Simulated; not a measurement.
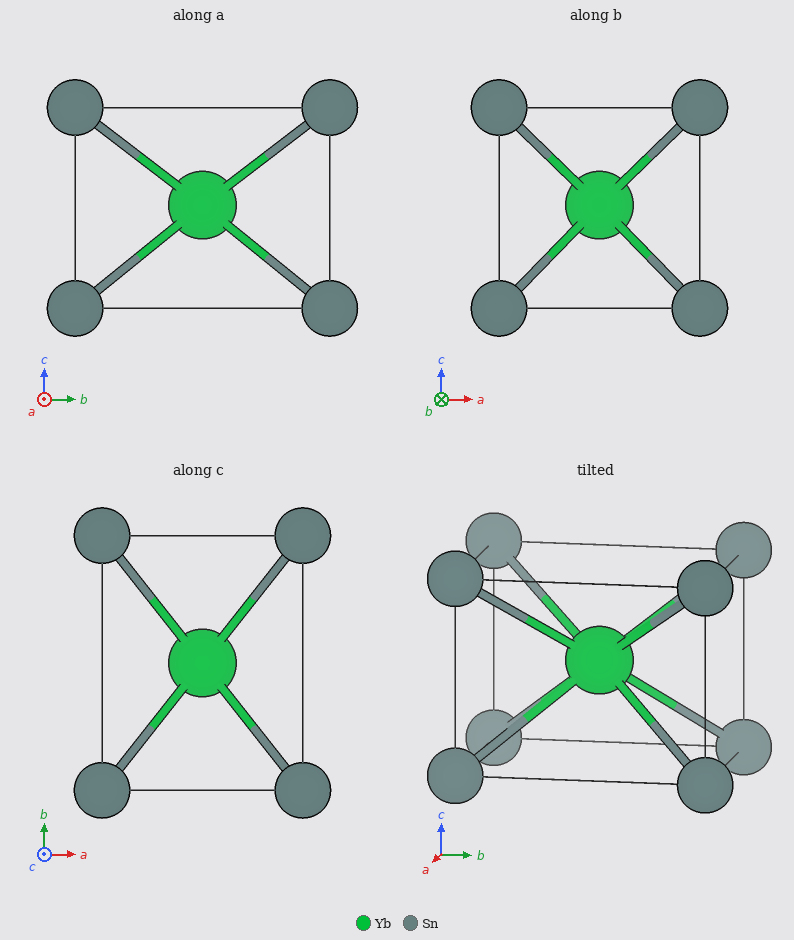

Structure drawing (ball-and-stick), viewed along the a axis, along the b axis, along the c axis and slightly off an axis. The wireframe shows the conventional unit cell.

Lattice parameters: a = 3.490 Å, b = 4.427 Å, c = 3.490 Å, α = 90.00°, β = 90.00°, γ = 90.00°.

Set out the cell and atoms as a table of Wyckoff sites, with free fractional coordinates to two decimals.

Answer. Space group Pmm2 (No. 25).
```
atom  site     x     y     z
  Yb    1d  0.50  0.50  0.51
  Sn    1a  0.00  0.00  0.00
```

It goes back to a structure type known for this compound. The cell was then strained or its atoms displaced on purpose. It went into a calculation with the program.

Time and hardware: the PBE single point behind this (2 atoms in its input) took 4.5 s on 2 threads of AMD EPYC 9R45 (Zen 5), with a peak memory of 0.57 GiB. The host was shared, so the time is rough. The program was a development build.
